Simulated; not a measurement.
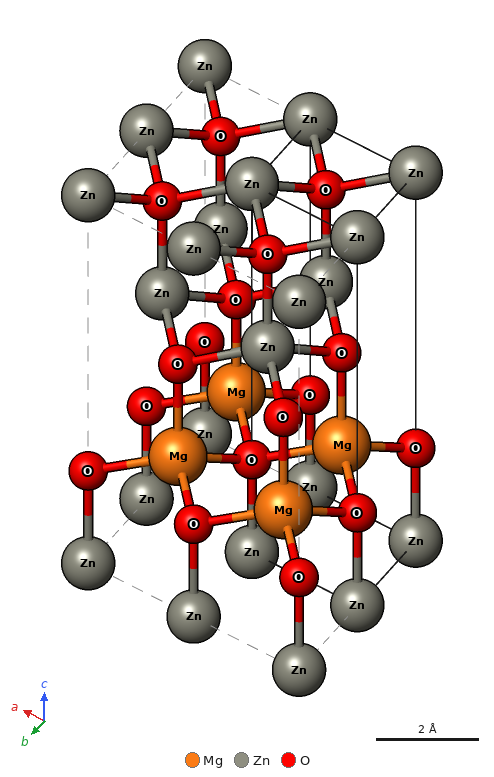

A ball-and-stick rendering, viewed from a general direction. One conventional unit cell is drawn solid; the view covers 2×2×1 cells.

MgZn$_{2}$O$_{3}$, space group P3m1 (No. 156), a = 3.27 Å, b = 3.27 Å, c = 7.96 Å, α = 90.00°, β = 90.00°, γ = 120.00°.

Level of theory and settings: unnamed code, DFT PBE, scalar-relativistic, plane waves, PAW, a basis cut at 420 eV, a 12×12×4 sampling of the Brillouin zone, Gaussian smearing of 0.02 eV, no spin polarisation.

Question: Is the electronic structure metallic or gapped?

Answer: A semiconductor at this level, with a gap of 1.24 eV on the k-mesh (the true edges may lie between mesh points, so the gap can be somewhat smaller).

The cell started as a structure type filled with these elements by a generator (whether the compound takes this form wasn't checked). A relaxation with the program, DFT PBE, scalar-relativistic, plane waves, PAW gave the geometry drawn.

Timing: the PBE cell relaxation behind this (6 atoms in its input) took 2.3 min of wall time on one thread of AMD EPYC (Zen 3), with a peak memory of 0.44 GiB. The host was shared, so the time is rough. The program was a development build.
